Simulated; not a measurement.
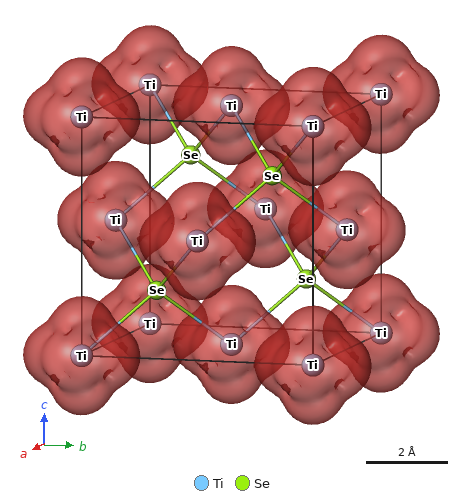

Figure. TiSe. Isosurfaces of the spin density (up minus down) at +0.04 (red) and −0.04 e/Å³ (blue), seen slightly off an axis. Sticks mark near contacts.

Space group F-43m; started from the zincblende prototype, which need not be the ambient phase; changed on purpose from its base cell (volume × 1.040); spin-polarised.

These are results of DFT r2SCAN, scalar-relativistic, plane waves, PAW, not measurements.

Question: Where is the spin, and how is it ordered?

Answer: The largest spin moments sit on Ti: +1.5 μB (×4) in one cell of 8 atoms, with smaller moments on other sites: Se (up to −0.06 μB): parallel main moments, as the calculation's own cell holds one site of this kind. The cell of the calculation (2 atoms) carries 2.0 μB of net spin moment. Only one sign reaches the isovalue.

The r2SCAN single point behind this (2 atoms in its input) took 25 s (wall time) on 2 threads of Arm Neoverse V2, with a peak memory of 0.58 GiB. The host was shared, so the time is rough. The program was a development build.
